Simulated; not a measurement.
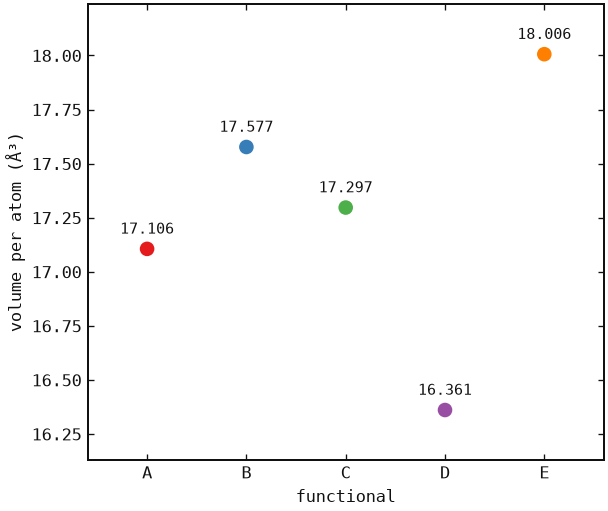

The plot gives the computed volume per atom by functional for PbF₂. The labels are replaced by letters. In alphabetical order the cases are: HSE06; LDA; PBE; PBEsol; r2SCAN.

How it was computed, with an electronic-structure code: relaxed lattice of one prototype by several density functionals, zero stress, symmetry kept, spin-unpolarised plane waves. All runs: no spin-orbit coupling.

```json
{"setting": "prototype", "value": "fluorite"}
{"setting": "atoms in cell", "value": "3"}
{"setting": "periodic directions", "value": "3"}
```

> Which letter stands for which functional?

A: PBEsol (17.1 Å³); B: HSE06 (17.6 Å³); C: r2SCAN (17.3 Å³); D: LDA (16.4 Å³); E: PBE (18.0 Å³).

Cost: 5 timed runs behind this (inputs of 3 atoms) needed 7.5 to 73 s of wall time each (median 22 s), on 4 threads of Intel Xeon at 2.5 GHz (Skylake/Cascade Lake). The hosts were shared, so the times are rough. The program was a development build.
